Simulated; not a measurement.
## Two runs on Cu

System: Cu (P6/mmm, 1 atom in the cell).
Method of run 1: DFT, PBE, all-electron LAPW, scalar-relativistic, no spin polarisation.

Text and figures count atoms from 1; the logs count them from 0 in places.

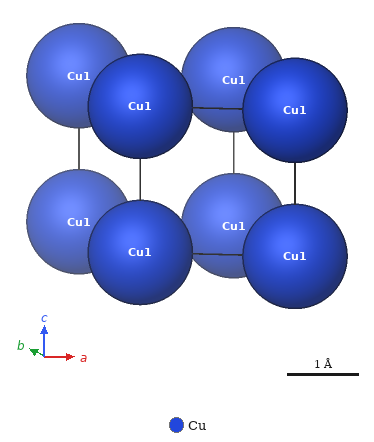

The input geometry (spheres-only view of the cell of the calculation, seen slightly off an axis; atoms are numbered from 1 in the order of the input).

## Input, run 1
```yaml
crystal:
  lattice:
    - [2.1999147258, 0.0, 0.0]
    - [-1.0999573629, 1.9051820387, 0.0]
    - [0.0, 0.0, 2.1109350335]
  atoms:
    - { symbol: Cu, position: [0.0, 0.0, 0.0] }
kpoints:
  mp_grid: { grid: [17, 17, 16] }
scf:
  occupations: { method: fermi_dirac, width: 0.05 }
hamiltonian:
  xc: pbe
  pseudopotentials: { kind: all_electron, lapw: { basis_error: 0.001 } }
output:
  forces: true
  stress: true
  eigenvalues: true
  populations: true
```

Launched with:
```bash
dft run input.yaml --threads 1 --pin off --max-ram 2048MiB --backend cpu --events-out ev --progress --plain --runs-dir out
```

Hardware: 1 thread of Arm Neoverse V1, 24 GiB of memory available, shared host.

## Output, shortened to warnings, some set-up lines, iterations and results (run 1)
```
Basis set: ecut = 458.5535332024326 eV, 199 PW (Γ), exchange–correlation at level 2
Symmetry: 24 space group operations
k-points: 297 of 4624
Initial density: superposition of atomic densities (chi_scale 0.1, normalization cell)
[...]
SCF iter   1: F=—  HF=-45033.745039 eV  |F-HF|=—  |Δ(HF+E_count)|=         —  Δρ=8.24e-2  dr2=3.29e-1  ethr=1.72e-3  ⟨swp⟩=2.0  Hψ=28022  notcnv=0
SCF iter   2: F=—  HF=-45033.704080 eV  |F-HF|=—  |Δ(HF+E_count)|=   4.10e-2  Δρ=2.31e-2  dr2=1.66e-2  ethr=8.73e-5  ⟨swp⟩=2.0  Hψ=21812  notcnv=0
SCF iter   3: F=—  HF=-45032.984242 eV  |F-HF|=—  |Δ(HF+E_count)|=   7.20e-1  Δρ=1.57e-2  dr2=1.32e-2  ethr=8.72e-5  ⟨swp⟩=3.0  Hψ=13877  notcnv=0
SCF iter   4: F=—  HF=-45032.974302 eV  |F-HF|=—  |Δ(HF+E_count)|=         —  Δρ=3.39e-3  dr2=5.54e-4  ethr=6.94e-5  ⟨swp⟩=2.0  Hψ=11568  notcnv=0
SCF iter   5: F=—  HF=-45032.974052 eV  |F-HF|=—  |Δ(HF+E_count)|=   2.50e-4  Δρ=3.96e-4  dr2=8.61e-6  ethr=2.91e-6  ⟨swp⟩=2.0  Hψ=10877  notcnv=0
SCF iter   6: F=—  HF=-45032.974025 eV  |F-HF|=—  |Δ(HF+E_count)|=   2.74e-5  Δρ=9.26e-5  dr2=4.92e-7  ethr=4.53e-8  ⟨swp⟩=2.0  Hψ=10880  notcnv=0
SCF iter   7: F=-45032.974024 eV  HF=-45032.974024 eV  |F-HF|=2.33e-8  |Δ(HF+E_count)|=   1.28e-6  Δρ=8.13e-6  dr2=3.67e-9  ethr=2.59e-9  ⟨swp⟩=2.1  Hψ=10884  notcnv=0
SCF 1 converged in 7 iterations: F = -45032.974024 eV  dr2 = 3.67e-9
SCF converged after 7 iterations
Free energy (F): -45032.974024 eV
Harris-Foulkes:  -45032.974024 eV  (|F-HF|=2.33e-8)
Internal energy: -45032.972705 eV  (E = F + TS)
E sigma→0 (E₀):  -45032.973364 eV
Entropy (-TS):   -0.001318 eV (-1.318 meV/atom)
Fermi energy:    23.817076 eV
--- Per-component energies (eV) ---
  E_band       = -245.047823
  E_kinetic    = 45826.394299
  E_xc         = -1843.998222
  E_electrostatic = -89015.368782  (all electrons and nuclei)
  E_smearing   = -0.001318  (= −TS)
  E_closure    = 0.000000  (closes the sum)
  E_atoms      = -45030.532457  (free atoms, spherical and without spin; not in F)
  Σ components = -45032.974024   (vs F -45032.974024, Δ=0.00e0)
  Basis errors (estimates in eV, not in F): energy 3.1e-4 per atom: plane waves 2.8e-4 (1.5e-4 summed), levels above the bands 1.1e-183, relativity 1.2e-8, radial functions 2.8e-5, core shells 1.1e-8; eigenvalues (radial functions only) 1.9e-6; not estimated: angular momenta, meshes, grids; target …
--- Forces (eV/Å), atoms counted from 1 ---
  atom   1  Cu     0.00000000    -0.00000000     0.00000000
  max |Σ_I F_I| component: 1.64e-32 eV/Å
--- Stress (GPa, compression-positive) ---
      118.519817      -0.000000       0.000000
       -0.000000     118.519817       0.000000
        0.000000       0.000000     118.675571
  P = ⅓ Tr σ = 118.5717 GPa (1185.717 kbar)
--- Löwdin populations: 1 site ---
  site symbol       q [e]
     0     Cu     28.8249
  spilling = 0.006038 (of n_electrons = 29.000000)
```

For run 2 the input was changed thus:
```diff
-  pseudopotentials: { kind: all_electron, lapw: { basis_error: 0.001 } }
+  pseudopotentials: { kind: nc }
-  populations: true
```

How does run 2 compare with run 1?

The total energies belong to different models, so their difference says nothing on which is more stable or more accurate. The pressure goes from 118.57 to 119.40 GPa. The SCF takes 6 iterations against 7. The plane waves at Γ go from 199 to 877. On the same kind of shared host run 2 took about 0.42 times as long.

## Output, shortened to warnings, some set-up lines, iterations and results (run 2)
```
Basis set: ecut = 1251.723767 eV, 877 PW (Γ), exchange–correlation on 54×54×50 points (8 copies of the dense FFT grid, shifted against one another)
Symmetry: 24 space group operations
k-points: 297 of 4624
Initial density: superposition of atomic densities (chi_scale 0.1, normalization cell)
[...]
SCF iter   1: F=—  HF=-5162.987606 eV  |F-HF|=—  |Δ(HF+E_count)|=         —  Δρ=2.22e-1  dr2=2.49e0  ethr=3.10e-3  ⟨swp⟩=4.7  Hψ=21210  notcnv=0
SCF iter   2: F=—  HF=-5162.347634 eV  |F-HF|=—  |Δ(HF+E_count)|=   6.40e-1  Δρ=5.90e-2  dr2=1.19e-1  ethr=3.10e-3  ⟨swp⟩=2.7  Hψ=9795  notcnv=0  defer=95
SCF iter   3: F=—  HF=-5162.319487 eV  |F-HF|=—  |Δ(HF+E_count)|=   2.81e-2  Δρ=2.06e-2  dr2=1.27e-2  ethr=6.28e-4  ⟨swp⟩=2.0  Hψ=6214  notcnv=0  defer=95
SCF iter   4: F=—  HF=-5162.317328 eV  |F-HF|=—  |Δ(HF+E_count)|=   2.16e-3  Δρ=2.58e-3  dr2=7.66e-5  ethr=6.71e-5  ⟨swp⟩=2.0  Hψ=5466  notcnv=0  defer=95
SCF iter   5: F=—  HF=-5162.317319 eV  |F-HF|=—  |Δ(HF+E_count)|=   9.04e-6  Δρ=6.43e-5  dr2=8.66e-8  ethr=5.26e-10  ⟨swp⟩=6.2  Hψ=23526  notcnv=0
SCF iter   6: F=-5162.317319 eV  HF=-5162.317319 eV  |F-HF|=1.51e-9  |Δ(HF+E_count)|=   2.35e-8  Δρ=9.56e-6  dr2=2.73e-9  ethr=4.56e-10  ⟨swp⟩=2.0  Hψ=15407  notcnv=0
SCF 1 converged in 6 iterations: F = -5162.317319 eV  dr2 = 2.73e-9
SCF converged after 6 iterations
Free energy (F): -5162.317319 eV
Harris-Foulkes:  -5162.317319 eV  (|F-HF|=1.51e-9)
Internal energy: -5162.315984 eV  (E = F + TS)
E sigma→0 (E₀):  -5162.316651 eV
Entropy (-TS):   -0.001335 eV (-1.335 meV/atom)
Fermi energy:    24.807834 eV
--- Per-component energies (eV) ---
  E_band       = -225.977027
  E_kinetic    = 2379.447017
  E_local      = -3761.856827  (includes V_loc(G=0)·N_el)
  E_nonlocal   = -913.240752
  E_hartree    = 1365.512810
  E_xc         = -638.490374
  E_vxc        = -661.354974  (∫ρ·V_xc dr)
  E_ewald      = -3593.687858
  E_smearing   = -0.001335  (= −TS)
  E_closure    = 0.000000  (closes the sum)
  Σ components = -5162.317319   (vs F -5162.317319, Δ=0.00e0)
--- Forces (eV/Å), atoms counted from 1 ---
  atom   1  Cu    -0.00000000     0.00000000     0.00000000
  max |Σ_I F_I| component: 3.29e-32 eV/Å
--- Stress (GPa, compression-positive) ---
      119.440434      -0.000000       0.000000
       -0.000000     119.440434       0.000000
        0.000000       0.000000     119.332341
  P = ⅓ Tr σ = 119.4044 GPa (1194.044 kbar)
```

## The two runs side by side

| quantity | run 1 | run 2 |
| --- | --- | --- |
| outcome | converged | converged |
| free energy per atom (eV) | −45032.9740 | −5162.3173 |
| energy per atom, smearing taken to zero (eV) | −45032.9734 | −5162.3167 |
| pressure (GPa) | 118.57 | 119.40 |
| largest force (eV/Å) | 0.000 | 0.000 |
| SCF iterations | 7 | 6 |
| irreducible k-points | 297 | 297 |
| plane waves at Γ | 199 | 877 |
| wall time (shared host) | 22 s | 9.1 s |

For both runs: The cell is under a pressure of 119 GPa at this level, so it is not at its volume of zero pressure.
